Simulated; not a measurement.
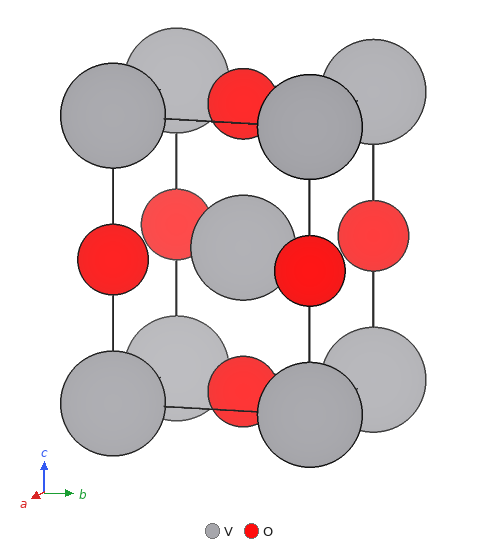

The crystal in a spheres-only representation, seen slightly off an axis. One simulation cell is framed, with atoms on its boundary repeated.

```yaml
crystal:
  lattice:
    - [2.22593, 2.22593, 0.00000]
    - [-2.22593, 2.22593, 0.00000]
    - [0.00000, 0.00000, 4.45187]
  atoms:
    - { symbol: V, position: [0.00000, 0.00000, 0.00000] }
    - { symbol: V, position: [0.50000, 0.50000, 0.50000] }
    - { symbol: O, position: [0.00000, 0.00000, 0.50000] }
    - { symbol: O, position: [0.50000, 0.50000, 0.00000] }
```

Level of theory and settings: DFT, PAW plane waves, PBE+U, 420 eV cutoff, k-grid 7×7×5, Fermi-Dirac smearing of 0.034 eV, U_eff = 3.41 eV on V d, collinear spins. The state is antiferromagnetic.

> What charge does Bader's analysis assign to each element?

V +1.46 e; O -1.46 e.

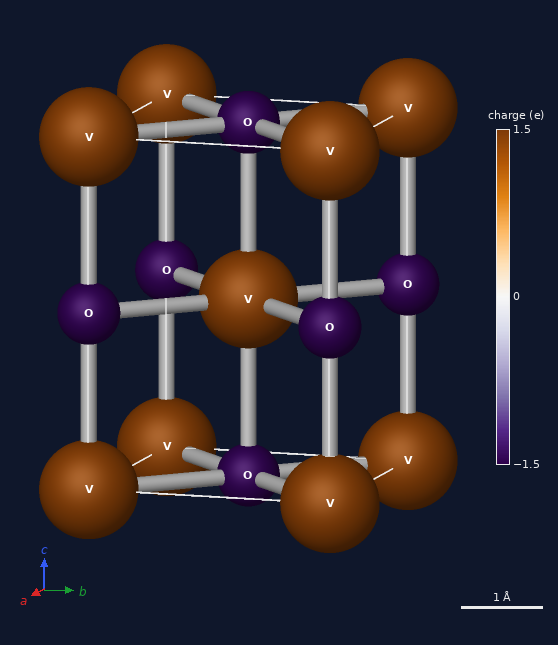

The atoms coloured by those charges.

The geometry is that of a generated cell, made by putting these elements into a known structure type (the compound may or may not exist in this form), without relaxation. It was run through an electronic-structure code as a DFT input.

At this level of theory the cell isn't at rest (stretched, at -4 GPa), so its distances can differ from those at equilibrium, the more so the softer the solid, and its magnetic state may change on relaxation.

The run behind this (4 atoms in its input) took 1.8 min of wall time on one thread (processor not recorded). The program was a development build.
